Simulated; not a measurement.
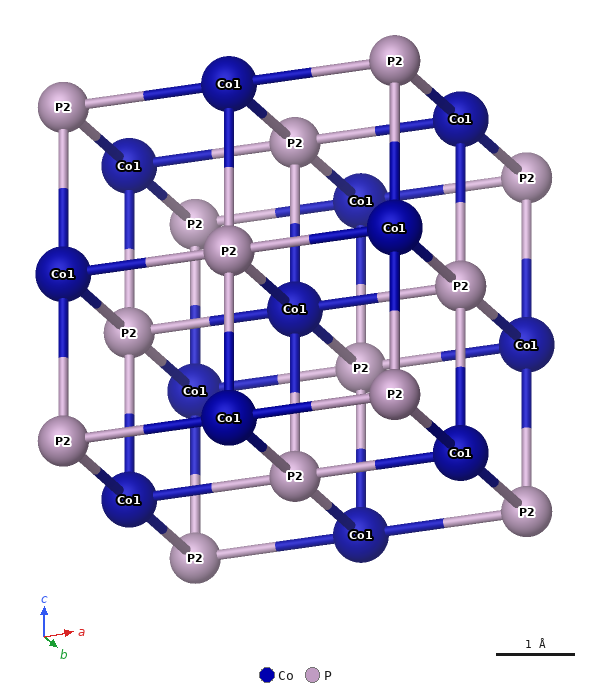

This is crystalline CoP (built on the rocksalt type). Style: ball-and-stick. Shown: the conventional cell (4 times the calculation's cell), from a free direction. Lengths and directions refer to the drawn axes.

These are results of DFT PBE, scalar-relativistic, plane waves, PAW, not measurements. Set-up: plane-wave cutoff 420 eV; k-point mesh 12 × 12 × 12; occupations gaussian; smearing width 0.05 eV; collinear spin.

The variant: All lengths are scaled by −0.7 % (volume −2.0 %), the atoms keeping their fractional coordinates. No relaxation follows.

**What does the calculation give for the changed structure?**

It costs 2.8 meV per atom. Pressure: 0.0 GPa before, 3.7 GPa after. All forces vanish by symmetry. It is metallic before and after. Some distances before and after: Co–P 2.310 → 2.295 Å. The space group stays Fm-3m (No. 225).

Of two timed runs behind this (PBE single point; inputs of 2 atoms), the shorter needed 3.7 s of wall time and the longer 4.1 s, on 2 threads of Arm Neoverse V1. The hosts were shared with other jobs. The program was a development build.
